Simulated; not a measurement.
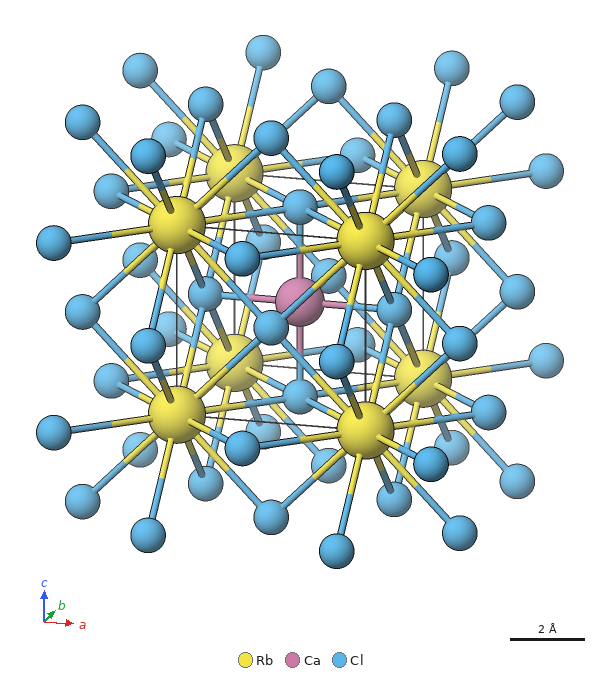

Reference structure: solid RbCaCl3 (built on the cubic perovskite type) at its r2SCAN-relaxed geometry. The picture is a ball-and-stick view of the cell of the calculation, seen slightly off an axis.

The calculation used an electronic-structure code, DFT, PBE, plane waves, PAW. Set-up: plane-wave cutoff 420 eV; k-point mesh 6 × 6 × 6; occupations fermi dirac; smearing width 0.02 eV; no spin polarisation.

Now this is done to it. The cell is strained by −3.0 % along a and none across it (volume −3.0 %). The atoms were relaxed with r2SCAN under that strain, and this is a single point on that geometry.

Question: Predict the response.

Answer: Among the bonded contacts that change: Ca–Cl 2.684 → 2.603 to 2.684 Å, Cl–Rb 3.796 → 3.739 to 3.796 Å. The space group (tolerance 0.01 Å) goes from Pm-3m (No. 221) to P4/mmm (No. 123). Energy change: +10.4 meV per atom. The pressure goes from 0.8 to 1.7 GPa. The principal stresses (compression positive) are 2.9 GPa along a and 1.1 GPa across it. All forces vanish by symmetry.

Drawn alike, the variant:

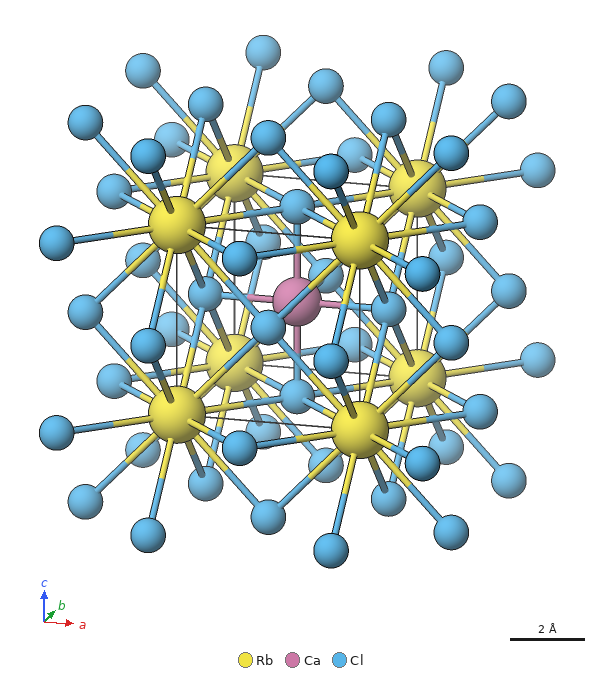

Of two timed runs behind this (PBE single point; inputs of 5 atoms), the shorter needed 4 s of wall time and the longer 7 s, on 2 threads (processor not recorded). The program was a development build.
